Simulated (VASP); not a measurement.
# TaBe2: 7 runs along one coordinate

System: TaBe2 (Fm-3m, 3 atoms in the cell).
Method: Kohn-Sham DFT of a periodic cell, PBE, VASP PAW PBE potentials, recommended, no spin polarisation (VASP 6.6.1).

The 7 runs differ only in the geometry, by an even scaling of the cell at fixed fractional positions. The structure was built on a prototype by a generator; it need not be a known phase.

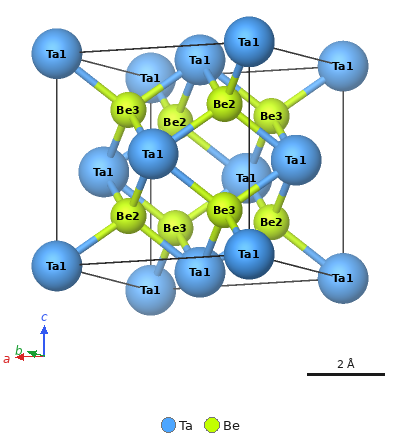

Figure 1. The structure of run 4 (ball-and-stick view of the cell 4 times as large as that of the calculation, set on its symmetry axes, seen at an oblique angle; atoms are numbered from 1 in the order of the input).

**INCAR of run 4**
```
SYSTEM = TaBe2
PREC     = Accurate       ! precision mode
ENCUT    = 520            ! plane-wave cutoff, eV
EDIFF    = 1E-7           ! SCF threshold, eV
ISMEAR   = -1             ! smearing method
SIGMA    = 0.05           ! smearing width, eV
LREAL    = .False.        ! projectors in reciprocal space
LASPH    = .True.         ! aspherical terms in the spheres
NELM     = 80             ! most SCF steps
ALGO     = Normal         ! electronic algorithm
ISIF     = 2              ! what is computed and relaxed
LWAVE    = .False.        ! write WAVECAR
LCHARG   = .False.        ! write CHGCAR
GGA      = PE             ! functional
NBANDS   = 14             ! bands
```

**KPOINTS of run 4**
```
regular mesh
0
Gamma
  8 8 8
  0 0 0
```

**POSCAR of run 4**
```
TaBe2
1.0
    0.0000000000      2.7902400000      2.7902400000
    2.7902400000      0.0000000000      2.7902400000
    2.7902400000      2.7902400000      0.0000000000
Ta Be
1 2
Direct
    0.0000000000      0.0000000000      0.0000000000
    0.2500000000      0.2500000000      0.2500000000
    0.7500000000      0.7500000000      0.7500000000
```

Command:
```bash
cat potpaw_PBE.64/Ta_pv/POTCAR potpaw_PBE.64/Be/POTCAR > POTCAR
mpirun -np 1 vasp_std > vasp.out
```

Run 5 has the same physical settings and fractional positions; its lattice vectors (Å) are:
```
   0.000000    2.808719    2.808719
   2.808719    0.000000    2.808719
   2.808719    2.808719    0.000000
```

**Results, with one run withheld**

```csv
run,volume per atom (Å³),"free energy per atom, from the lowest run given (meV)",pressure (GPa)
1,13.613,21.16,7.63
2,13.903,9.73,5.01
3,14.193,2.81,2.63
4,14.482,0.00,0.46
5,14.772,?,?
6,15.061,5.28,−3.31
7,15.351,12.73,−4.95
```

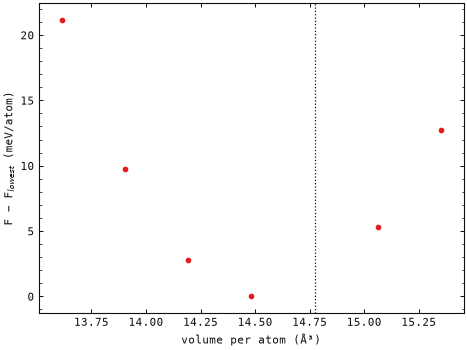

Figure 2. Free energy per atom of the runs given; the dotted line marks run 5.

Estimate the energy of run 5 from the others.

A cubic polynomial in V^(−2/3) (the Birch–Murnaghan form), fitted to the 6 runs given, misses them by at most 0.01 meV per atom. With x = V^(−2/3) − 0.16885 Å⁻², it reads F = 0.32604 + 789.37 x + 3.676e+05 x² − 3.8536e+05 x³ (meV per atom). At run 5 it gives 0.94 meV per atom, and the run itself gives 0.93. The slope of the fit gives a pressure −dF/dV of −1.49 GPa there, and the run prints −1.51 GPa. The fit has its minimum at 14.551 Å³ per atom, where V d²F/dV² gives 102 GPa: the bulk modulus at this level, since symmetry fixes the shape and the positions.

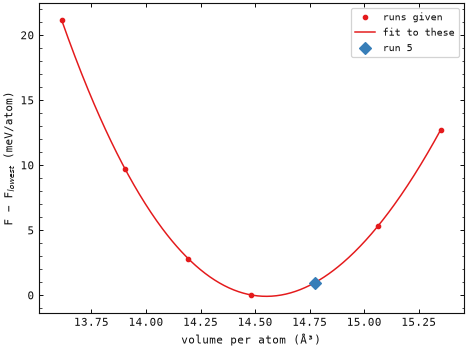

Figure 3. The fit and the withheld run.

**OSZICAR and lines of OUTCAR (run 5)**
```
N       E                     dE             d eps       ncg     rms          rms(c)
DAV:   1     0.685347954328E+02    0.68535E+02   -0.73361E+03   812   0.930E+02
DAV:   2    -0.160774152314E+02   -0.84612E+02   -0.80940E+02  1034   0.237E+02
DAV:   3    -0.179803923169E+02   -0.19030E+01   -0.18685E+01  1098   0.341E+01
DAV:   4    -0.179996214666E+02   -0.19229E-01   -0.19212E-01   932   0.376E+00
DAV:   5    -0.179998996647E+02   -0.27820E-03   -0.27819E-03  1064   0.428E-01    0.126E+01
DAV:   6    -0.164212660418E+02    0.15786E+01   -0.36625E+00  1004   0.133E+01    0.375E+00
DAV:   7    -0.163647289180E+02    0.56537E-01   -0.26654E-01  1110   0.371E+00    0.141E+00
DAV:   8    -0.163585551240E+02    0.61738E-02   -0.25883E-02   938   0.139E+00    0.210E-01
DAV:   9    -0.163573327550E+02    0.12224E-02   -0.38547E-03   998   0.532E-01    0.684E-02
DAV:  10    -0.163573272184E+02    0.55366E-05   -0.13787E-04   926   0.104E-01    0.160E-02
DAV:  11    -0.163573280292E+02   -0.81073E-06   -0.36570E-06  1064   0.172E-02    0.320E-03
DAV:  12    -0.163573286537E+02   -0.62454E-06   -0.63493E-07  1012   0.546E-03    0.155E-03
DAV:  13    -0.163573286162E+02    0.37493E-07   -0.15663E-07   944   0.272E-03
   1 F= -.16357329E+02 E0= -.16349372E+02  d E =-.159132E-01
[... from OUTCAR:]
  free energy    TOTEN  =       -16.35732862 eV
  energy without entropy =      -16.34141537  energy(sigma->0) =      -16.34937199
 E-fermi :   3.4963     XC(G=0): -10.3840     alpha+bet :-11.1491
  free  energy   TOTEN  =       -16.3573286162 eV
  energy  without entropy=      -16.3414153670  energy(sigma->0) =      -16.34937199
```

Notes: Spin–orbit coupling is left out, which matters for Ta.

Wall-clock times with 3 atoms in the input: PBE equation of state (6 runs), 34 to 40 s each; PBE single point, 40 s. They ran on one MPI rank of AMD EPYC 7R43 (Zen 3). Each time covers all that its run computed. The hosts were shared with other jobs, which can slow a run.
